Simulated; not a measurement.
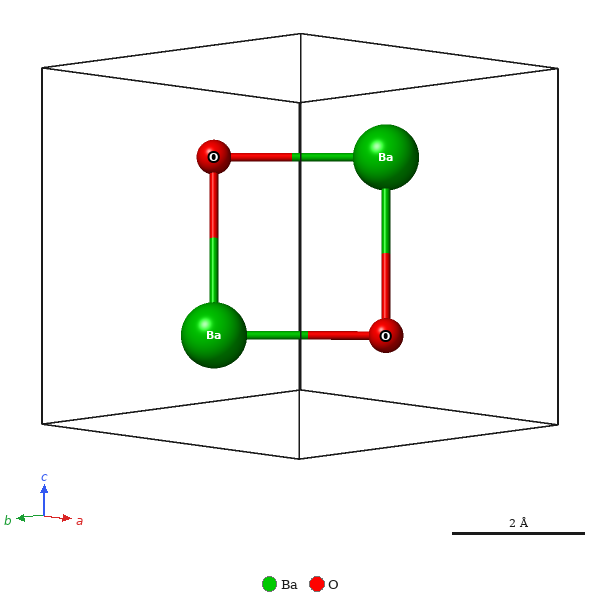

Fig. 1: The structure (ball-and-stick view of the cell of the calculation, seen at an oblique angle). Near neighbours in the crystal (not all of them lie inside the picture): Ba has 5 O at 2.62 to 2.79 Å; O has 5 Ba at 2.62 to 2.79 Å.

**Run report: BaO, Wannier-function calculation**

- system: BaO (P6₃/mmc, 4 atoms in the cell)
- method: DFT, PBE, plane waves, PAW, no spin polarisation

The structure was built on a prototype by a generator. The geometry comes from this level: r2SCAN.

What the program printed:
```
scf.n_extra_bands = 8 over 16 filled bands (N_el = 32.0): the run solves 24 bands
Engine: dft, x86_64-unknown-linux-gnu
Pseudopotentials: kind: paw
Pseudopotential: Ba, paw, valence charge 10, recommended cutoff 420 eV (normal), Ba.paw
Pseudopotential: O, paw, valence charge 6, recommended cutoff 420 eV (normal), O.paw
Functional definition: PBE
  parameter kappa = 0.804
  parameter beta = 0.06672455060314922
  exchange = pbe_x(kappa = kappa, mu = beta*pi^2/3)
  correlation = pbe_c(beta = beta)
Crystal: 4 atoms, lattice volume = 99.460 Å³
Basis set: ecut = 420 eV, 1897 PW (Γ)
Bands: 24, of which v1, the nominal top of the filled ones, is band 16 counted from 1 (15 counted from 0)
Symmetry: 24 space group operations
Space group: P63/mmc (ITA 194), of the structure as read, at distance tolerance 4.6e-5 Å
k-points: 21 of 144
Non-local potential: Ba, projectors of the file, l = 0: 3, l = 1: 2, l = 2: 2, l = 3: 2
Non-local potential: O, projectors of the file, l = 0: 2, l = 1: 2, l = 2: 1
PAW form: soft (Blöchl's): semilocal exchange-correlation on the pseudo side does not see the compensation charge
PAW one-centre angular grid: Ba, 194 points (default); XC on 64 Gauss nodes
PAW one-centre angular grid: O, 110 points (default); XC on 64 Gauss nodes
Initial density: superposition of atomic densities (neutral atoms: chi_scale 0, normalization atom), corrected by the library's trained network
Initial wavefunctions: pseudopotential atomic-orbital guess
Functional: x = pbe(κ = 0.804, μ = 0.2195149727645171), c = pbe(β = 0.06672455060314922)
SCF iter   1: F=—  HF=-13039.061350 eV  |F-HF|=—  |Δ(HF+E_count)|=         —  Δρ=3.24e-3  dr2=1.40e-2  ethr=1.77e-3  ⟨swp⟩=4.5  Hψ=2296  notcnv=0  defer=121
preconditioner: auto → Resta (q_TF=auto, 2.258 Å⁻¹)  ε∞=3.3  [insulator: Δε(μ)=2.303 eV  Ē_g=13.051 eV  n_scr=22 (ndim 8)  ℏωp=19.7 eV  f_vac=0.104  ε∞_Penn≈3.3]
SCF iter   2: F=—  HF=-13039.061430 eV  |F-HF|=—  |Δ(HF+E_count)|=   7.99e-5  Δρ=2.76e-3  dr2=5.66e-3  ethr=4.38e-5  ⟨swp⟩=2.0  Hψ=866  notcnv=0  defer=125
SCF iter   3: F=—  HF=-13039.060556 eV  |F-HF|=—  |Δ(HF+E_count)|=   8.74e-4  Δρ=6.01e-4  dr2=4.44e-4  ethr=1.77e-5  ⟨swp⟩=2.2  Hψ=613  notcnv=0  defer=123
SCF iter   4: F=—  HF=-13039.061135 eV  |F-HF|=—  |Δ(HF+E_count)|=   5.78e-4  Δρ=3.50e-4  dr2=1.55e-4  ethr=1.39e-6  ⟨swp⟩=2.9  Hψ=806  notcnv=0  defer=125
SCF iter   5: F=—  HF=-13039.061177 eV  |F-HF|=—  |Δ(HF+E_count)|=   4.19e-5  Δρ=1.04e-4  dr2=1.16e-5  ethr=4.84e-7  ⟨swp⟩=2.4  Hψ=697  notcnv=0  defer=107
SCF iter   6: F=—  HF=-13039.061176 eV  |F-HF|=—  |Δ(HF+E_count)|=   3.74e-7  Δρ=3.52e-5  dr2=1.40e-6  ethr=3.61e-8  ⟨swp⟩=2.2  Hψ=591  notcnv=0  defer=64
SCF iter   7: F=-13039.061176 eV  HF=-13039.061176 eV  |F-HF|=2.32e-8  |Δ(HF+E_count)|=   9.69e-8  Δρ=4.86e-6  dr2=3.04e-8  ethr=3.13e-10  ⟨swp⟩=9.1  Hψ=2998  notcnv=0
SCF 1 converged in 7 iterations: F = -13039.061176 eV  dr2 = 3.04e-8
  greatest PAW one-centre occupation: 0.955 electrons in one spin orbital (limit 2), on the Ba atom at site 1 (counted from 0), in its partial waves of l = 0
```

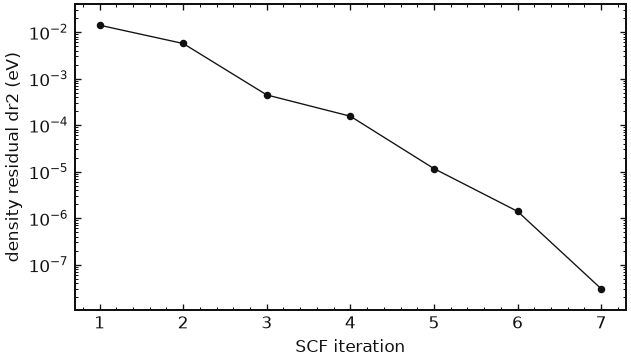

Fig. 2: Convergence of the self-consistent field: density residual dr2 against the SCF iteration. The residual falls at every step.

```
NSCF: frozen V_eff on 93 k-points
NSCF: frozen V_eff on 36 k-points
the Wannier pass solved 36 of the 343 points of its mesh, and has the states at the others by symmetry: states obtained by the crystal's operations at points that were solved too leave a residual of 2.96e-13 eV (read by the count's bands and the next), within 4.76e-6 eV
NSCF: frozen V_eff on 36 k-points
the Wannier pass solved 36 of the 343 points of its mesh, and has the states at the others by symmetry: states obtained by the crystal's operations at points that were solved too leave a residual of 1.35e-13 eV (read by the count's bands and the next), within 4.76e-6 eV
NSCF: frozen V_eff on 36 k-points
the Wannier pass solved 36 of the 343 points of its mesh, and has the states at the others by symmetry: states obtained by the crystal's operations at points that were solved too leave a residual of 3.31e-13 eV (read by the count's bands and the next), within 4.76e-6 eV
NSCF: frozen V_eff on 36 k-points
the Wannier pass solved 36 of the 343 points of its mesh, and has the states at the others by symmetry: states obtained by the crystal's operations at points that were solved too leave a residual of 4.89e-13 eV (read by the count's bands and the next), within 4.76e-6 eV
SCF converged after 7 iterations
Free energy (F): -13039.061176 eV
Harris-Foulkes:  -13039.061176 eV  (|F-HF|=2.32e-8)
Internal energy: -13039.061176 eV  (E = F + TS)
E sigma→0 (E₀):  -13039.061176 eV
Fermi energy:    6.848446 eV
--- Per-component energies (eV) ---
  E_band       = -84.717005
  E_kinetic    = 690.073564
  E_local      = -1438.834651  (includes V_loc(G=0)·N_el)
  E_nonlocal   = 210.282418
  E_hartree    = 530.146645
  E_xc         = -487.720943
  E_vxc        = -464.710399  (∫ρ·V_xc dr)
  E_paw        = -10766.947912  (= ΣΔE_a)
  E_vpaw       = -141.831520  (= ΣTr[D̂ρ^β])
  E_aug_tail   = 0.004795  (compensation charges beyond the density's cutoff)
  E_ewald      = -1776.065093
  E_smearing   = -0.000000  (= −TS)
  E_closure    = -0.000000  (closes the sum)
  Σ components = -13039.061176   (vs F -13039.061176, Δ=0.00e0)
--- Band table (eV; the first three rows and the last of 21) ---
  k-point 0: bands = ["-18.8679", "-18.5462", "-8.3821", "-8.1864", "-4.8429", "-4.1521", "-4.1521", "-3.6911", "-3.6911", "-3.3967", "5.3992", "5.3992", "5.8117", "5.8117", "6.3427", "6.8432", "9.1281", "11.5259", "11.5259", "12.3789", "13.3996", "13.7261", "13.7261", "14.2947"]
  k-point 1: bands = ["-18.8208", "-18.5932", "-8.4485", "-8.2987", "-4.4383", "-4.0859", "-4.0859", "-3.7597", "-3.7597", "-3.3871", "5.4002", "5.4002", "5.6955", "5.6955", "5.7805", "6.2807", "9.5840", "11.6732", "12.0382", "12.0382", "13.6190", "13.6190", "14.4258", "14.4651"]
  k-point 2: bands = ["-18.7070", "-18.7070", "-8.4561", "-8.4561", "-3.9240", "-3.9240", "-3.9240", "-3.9240", "-3.7097", "-3.7097", "5.4927", "5.4927", "5.4927", "5.4927", "5.5490", "5.5490", "10.5024", "10.5024", "13.0589", "13.0589", "13.0589", "13.0589", "15.1402", "15.1402"]
  k-point 20: bands = ["-18.6476", "-18.6476", "-8.9423", "-8.9423", "-4.2578", "-4.2578", "-3.6332", "-3.6332", "-3.2775", "-3.2775", "5.2039", "5.2039", "5.6462", "5.6462", "6.6443", "6.6443", "10.2405", "10.2405", "12.7123", "12.7123", "13.1680", "13.1680", "14.7643", "14.7643"]
Wannier search: line search 1 of at most 1000: gauge-dependent spread (as the search counts it) 0.1999858 Å², largest recent change 1.1e-1 Å² and fall left 2.5e-5 Å² against conv_tol 1.0e-8 Å², 0 stops escaped
```

File wannier.spreads.toml:
```
omega_i_ang2 = 18.84232298576285
omega_d_ang2 = 0.003488274732167552
omega_od_ang2 = 0.19644744726141122
omega_total_ang2 = 19.042258707756428
least_projectability = -3.7470027081099033e-16
b_vectors_match_mmn = true
n_iter = 8
converged = true
rejected_fitted_steps = 0
dis_converged = true
dis_n_iter = 71
dis_n_moved = 2
dis_level_miss = 0.005342538988937294

[[wannier]]
r = [-0.000000000018074590556806305, 2.6842546992005265, 4.1844732254252195]
spread = 1.5862060252265202

[[wannier]]
r = [2.2684963151654163, 1.2448961754746861, 1.3948244084754002]
spread = 1.5862060252268346

[[wannier]]
r = [-0.00000000001687642680267792, 2.555105783737494, 4.184473225425556]
spread = 1.5862081092272824

[[wannier]]
r = [2.2684963151625683, 1.374045090938641, 1.3948244084754835]
spread = 1.5862081092277958

[[wannier]]
r = [-0.000000000016149505153265713, 2.619439191608095, 4.184473225424785]
spread = 1.6160129804120444

[[wannier]]
r = [2.2684963151644175, 1.309711683066977, 1.3948244084748587]
spread = 1.6160129804126164

[[wannier]]
r = [-2.268496315200167, 3.9291508746439985, -0.0000000000004586062871784559]
spread = 4.732702239012518

[[wannier]]
r = [2.268496315144524, 3.9291508746731294, 2.789648816949409]
spread = 4.732702239013459

[[curvature_check]]
after_line_search = 8
omega_tilde_before_ang2 = 0.19993572199357879
krylov_steps = 24
lowest_ritz_value_ang2 = -5.76182785738838e-7
residual_ang2 = 1.750174453455057e-18
settled = true
first_negative_step = 6
curvature_along_ang2 = -5.761827857388386e-7
angle_rad = 0.09317947633236884
omega_tilde_lowest_ang2 = 0.19993571643110544
outcome = "no-descent"
```

This output came from the following input.

Input file:
```yaml
crystal:
  lattice:
    - [4.5369926303, 0.0, 0.0]
    - [-2.2684963152, 3.9291508747, 0.0]
    - [0.0, 0.0, 5.5792976339]
  atoms:
    - { symbol: Ba, position: [0.3333333333, 0.6666666667, 0.25] }
    - { symbol: Ba, position: [0.6666666667, 0.3333333333, 0.75] }
    - { symbol: O, position: [0.6666666667, 0.3333333333, 0.25] }
    - { symbol: O, position: [0.3333333333, 0.6666666667, 0.75] }
kpoints:
  mp_grid: { grid: [6, 6, 4] }
  band_path:
    path:
      - [[0.0, 0.0, 0.0], [0.5, 9.038962029423e-18, 1.344887602023e-35], [0.3333333333333, 0.3333333333333, 1.552942438116e-35], [0.0, 0.0, 0.0], [-1.187451816216e-52, -1.48564051451e-52, 0.5], [0.5, 9.038962029423e-18, 0.5], [0.3333333333333, 0.3333333333333, 0.5], [-1.187451816216e-52, -1.48564051451e-52, 0.5]]
      - [[0.5, 9.038962029423e-18, 0.5], [0.5, 9.038962029423e-18, 1.344887602023e-35]]
      - [[0.3333333333333, 0.3333333333333, 0.5], [0.3333333333333, 0.3333333333333, 1.552942438116e-35]]
    npoints: 10
hamiltonian:
  xc: pbe
scf:
  occupations: { method: fixed }
  n_extra_bands: 8
output:
  forces: false
  stress: false
  eigenvalues: true
  wannier:
    kmesh: [7, 7, 7]
    projections: [{ species: Ba, l: s, shell: 6 }, { species: O, l: p, shell: 2 }]
    minimise: true
    write_hr: true
    conv_tol: 1.0e-08
    max_iter: 1000
    disentanglement: { window: [-3.15, 21.13], frozen_window: [-0.15, 9.93] }
```

File wannier.win:
```
! dft wannier90 interface
! projections by site (counted from 0) and shell: 0 6S, 1 6S, 2 2P, 3 2P
! states of the run's bands (counted from 1): 1-46
num_bands = 46
num_wann  = 8
num_iter  = 2000
conv_tol = 1e-8
conv_window = 5
dis_win_min = -3.15
dis_win_max = 21.13
dis_froz_min = -0.15
dis_froz_max = 9.93
dis_num_iter = 10000
guiding_centres = true
write_hr = true

begin unit_cell_cart
Ang
        4.536992630344699    2.886751583411764e-11                      0.0
      -2.2684963151973494        3.929150874646856                      0.0
                      0.0                      0.0             5.5792976339
end unit_cell_cart

begin atoms_frac
Ba        0.3333333333333333       0.6666666666666666                     0.25
Ba        0.6666666666666666       0.3333333333333333                     0.75
O         0.6666666666666666       0.3333333333333333                     0.25
O         0.3333333333333333       0.6666666666666666                     0.75
end atoms_frac

mp_grid = 7 7 7
```

Launched with:
```bash
dft run input.yaml --threads 4 --pin off --max-ram 3686MiB --backend cpu --events-out ev --progress --plain --runs-dir out
```

Summary:

- outcome: converged
- space group (tolerance 0.01 Å): P6₃/mmc (194)
- electrons treated: 32
- free energy: −13039.0612 eV
- total spread of the Wannier functions: 19.042 Å²
- Fermi energy: 6.848 eV
- gap on the k-point mesh: 2.28 eV
- hardware: 4 threads of AMD EPYC (Zen 3), 24 GiB of memory available, shared host
- wall time: 30 s (CPU time 1.8 min)
- peak memory: 1.2 GiB

Remarks:

Settings chosen away from the usual ones: mesh.
